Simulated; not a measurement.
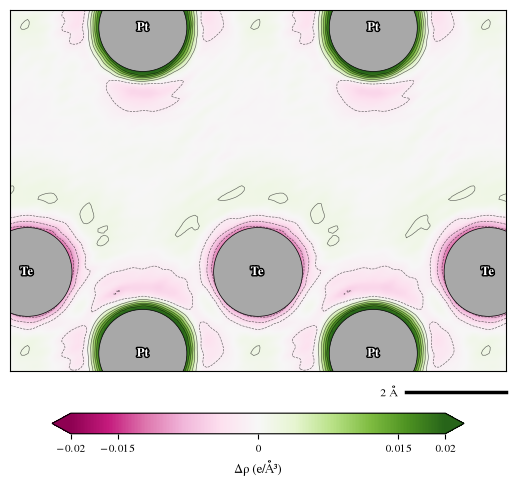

TePt. Difference of the valence pseudo-densities of two functionals at the same geometry, on the (101̄) plane of the calculation cell: HF less r2SCAN50.

Space group F-43m; a generated structure, not necessarily the stable one; built by placing these elements on a known structure type.

Both computed with an electronic-structure code (plane waves, PAW), on the same k-point mesh. Grey discs cover the atomic cores.

```xyz
2
Lattice="0.0000 3.2450 3.2450 3.2450 0.0000 3.2450 3.2450 3.2450 0.0000" Properties=species:S:1:pos:R:3 pbc="T T T"
Pt    0.0000    0.0000    0.0000
Te    1.6225    1.6225    1.6225
```

> What does the difference map show?

Against r2SCAN50, HF gives more density around Pt (+0.006 e/Å³ on average at 1.0 Å from the nucleus) and less density around Te (−0.004 e/Å³ on average at 1.0 Å from the nucleus).

Time and hardware: of two timed runs behind this (inputs of 2 atoms), the shorter needed 12 s of wall time and the longer 26 s, on one NVIDIA H100 GPU, with 2 threads of AMD EPYC 7R13 (Zen 3). The hosts were shared, so the times are rough. The program was a development build.
